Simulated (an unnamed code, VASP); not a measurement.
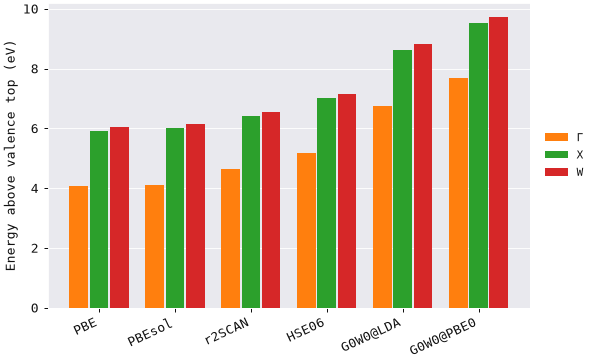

Lowest conduction level at each named k point, counted from the valence-band top at X, by several methods on one cell of zincblende RbBr, space group F-43m, 2 atoms in the primitive cell, relaxed with r2SCAN; cubic a = 7.739 Å. All runs are without spin-orbit coupling and carry no moments.

How do the methods rank at Γ?

Answer. From low to high: PBE 4.07, PBEsol 4.12, r2SCAN 4.65, HSE06 5.17, G0W0@LDA 6.76, G0W0@PBE0 7.69 eV. Too close to rank are PBE against PBEsol (different programs, potentials and cutoffs).

Do the methods agree on which of these conduction levels is lowest?

Answer. Yes: all put it at Γ.

| method | program | Γ (eV) | X (eV) | W (eV) |
| --- | --- | --- | --- | --- |
| PBE | unnamed code | 4.07 | 5.92 | 6.06 |
| PBEsol | VASP | 4.12 | 6.00 | 6.13 |
| r2SCAN | unnamed code | 4.65 | 6.40 | 6.54 |
| HSE06 | unnamed code | 5.17 | 7.00 | 7.15 |
| G0W0@LDA | unnamed code | 6.76 | 8.63 | 8.81 |
| G0W0@PBE0 | unnamed code | 7.69 | 9.54 | 9.71 |

Settings. PBE: unnamed-code PAW set, 6×6×6 k mesh, 420 eV cutoff, Fermi-Dirac smearing of 0.02 eV (unnamed code). PBEsol: VASP PAW recommended PBE set, 6×6×6 k mesh, 520 eV cutoff, Gaussian smearing of 0.01 eV (VASP 6.6.1). r2SCAN: unnamed-code PAW set, 6×6×6 k mesh, 500 eV cutoff, fixed occupations (unnamed code). HSE06: unnamed-code PAW set, 4×4×4 k mesh, 420 eV cutoff, fixed occupations (unnamed code). G0W0@LDA: LDA, unnamed-code PAW set, 4×4×4 k mesh, 420 eV cutoff, fixed occupations (unnamed code), G0W0 with empty bands 435, screening cutoff 140 eV and frequency treatment contour deformation. G0W0@PBE0: PBE0, unnamed-code PAW set, 4×4×4 k mesh, 420 eV cutoff, fixed occupations (unnamed code), G0W0 with empty bands 635, screening cutoff 180 eV and frequency treatment contour deformation.

These are six of the 13 methods that were run on this cell. The runs come from different programs and meshes, which adds differences of its own. Spin-orbit coupling is left out, which matters for Br. The usual form of RbBr is rocksalt. PBEsol, r2SCAN, HSE06, G0W0@LDA and G0W0@PBE0: the PAW data sets were made with another functional. LDA, GGA and most meta-GGA functionals understate gaps. G0W0@LDA: the k mesh is thin for GW. The GW runs differ in bands or cutoffs. The GW values are at finite bands, cutoffs and mesh, short of the basis limit.

Run times: 5 of the runs behind this (unnamed code; inputs of 2 atoms) took 1.2 s to 4.2 min of wall time each (median 20 s), on 2 to 4 threads of various AMD EPYC, Arm Neoverse and Intel Xeon processors, plus one NVIDIA H100 GPU for one of the runs. For example: PBE single point, 1.2 s on 4 threads; r2SCAN single point, 3.1 s on 4 threads; HSE06 single point, 20 s on 4 threads. Launch command of the longest: `dft run input.yaml --threads 2 --pin off --max-ram 3686MiB --backend cpu --events-out ev --progress --plain --runs-dir out`. Each time covers all that its run computed. The hosts were shared, and the unnamed code was a development build.
